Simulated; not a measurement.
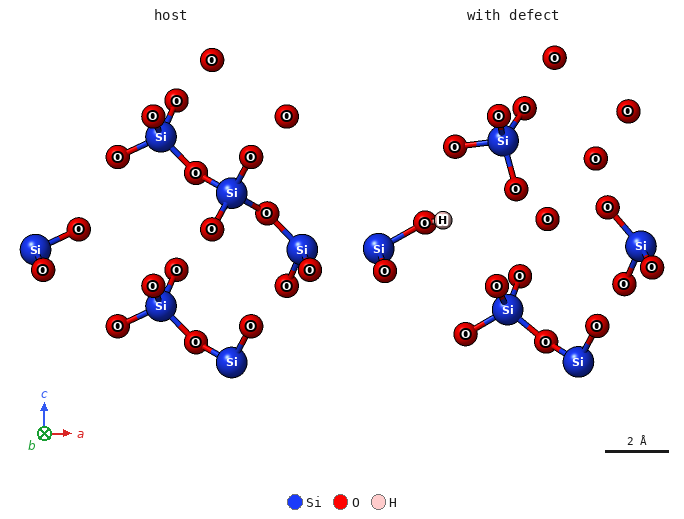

Left: perfect SiO₂. Right: the same region with a pair of point defects, after relaxing the atoms in a supercell of 72 sites. The picture is a ball-and-stick view of the atoms within 5.4 Å of one point, in a slice 3.4 Å thick across the line of sight, seen along the b axis.

These are results of DFT, PBEsol, PAW, plane waves, not measurements. (plane-wave cutoff 420 eV; k-point mesh 1 × 1 × 1; mesh shifted by (0.25, 0.25, 0.25); collinear spin) Fermi-Dirac smearing of 0.01 eV. The axes drawn are those of the host's conventional cell.

### What kind of defect was made?

A silicon atom is taken out (a vacancy) and an extra hydrogen atom is put between the host's atoms (an interstitial), the two sites 3.6 Å apart.

The charge state of the cell is 0.

### How does the lattice respond?

Around the empty Si site the host had 4 O at 1.62 Å; after relaxation the nearest atoms are 3 O at 1.42 to 1.49 Å. The H atom starts at a place that has, in the undisturbed host, about 1 O at 1.73 Å around it and ends with 1 O at 1.09 Å. Of the host's atoms, an oxygen atom moves furthest from its site, by 0.85 Å. The H atom itself moves about 1.10 Å from where it was put, the exact value depending on how a shift of the host is counted. The cell's net moment is 1.00 μB.

Time and hardware: the PBEsol relaxation behind this (72 atoms in its input) took 32 s of wall time on one NVIDIA GB300 GPU, with 8 threads of Arm Neoverse V2. Command: `dft run in.yaml --threads 8 --pin off --max-ram 118750MiB --runs-dir r --events-out ev --progress --plain --backend cuda --devices 0,`. The machine was shared with other jobs. The program was a development build.
